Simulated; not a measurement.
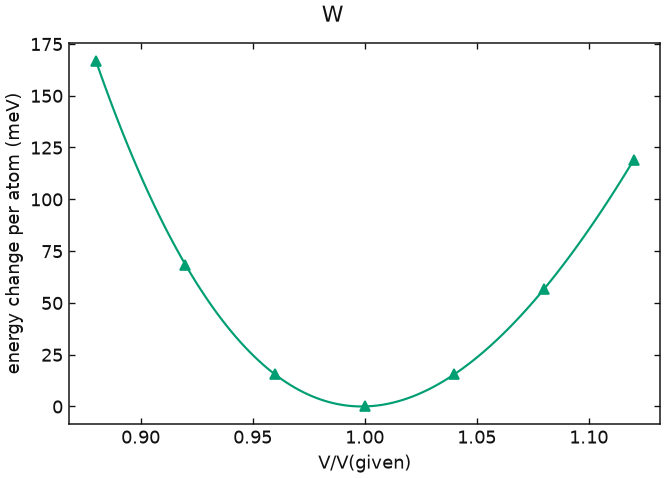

The picture above shows the energy change per atom against V/V(given) for W, space group Fd-3m (No. 227).

Cell as given: a = 4.072 Å, b = 4.072 Å, c = 4.072 Å, α = 60.00°, β = 60.00°, γ = 60.00°; 2 atoms.

Computed with an electronic-structure code: plane-wave DFT, scalar-relativistic PAW made under PBE with cores redone for the functional, no dispersion; the given relaxed cell is scaled uniformly, energy at zero smearing counts from the unscaled cell, pressure at the given Fermi-Dirac smearing is positive in compression. Level: PBEsol, no spin polarisation.

| setting | value |
| --- | --- |
| wave cutoff | 420 eV |
| smearing width | 0.1 eV |
| k mesh | 11×11×11 |

V(given) is 23.87 Å³/atom.

This calculation gives: equilibrium volume 23.84 Å³/atom and bulk modulus 130 GPa.

Now the level changes from PBEsol to BLYP, each curve being scaled from that level's own relaxed cell. The second calculation uses k mesh 10×10×10. What happens?

The equilibrium volume rises from 23.84 to 25.84 Å³/atom (+8.4 %) and the bulk modulus falls from 130 to 109 GPa (−16 %).

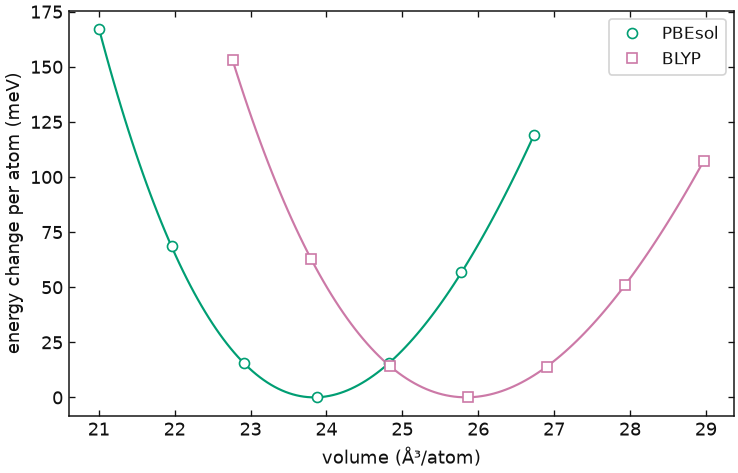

The two results together.

V0 and the bulk modulus come from third-order Birch–Murnaghan fits.

Wall time of the runs with 2 atoms in the input: PBEsol equation of state (7 runs), 1.1 to 1.6 s each on 2 threads (processor not recorded); BLYP equation of state (7 runs), 1.8 to 2.8 s each on 2 threads of Arm Neoverse N1. This isn't a like-for-like benchmark. Some hosts were shared, so the times are rough. The program was a development build.
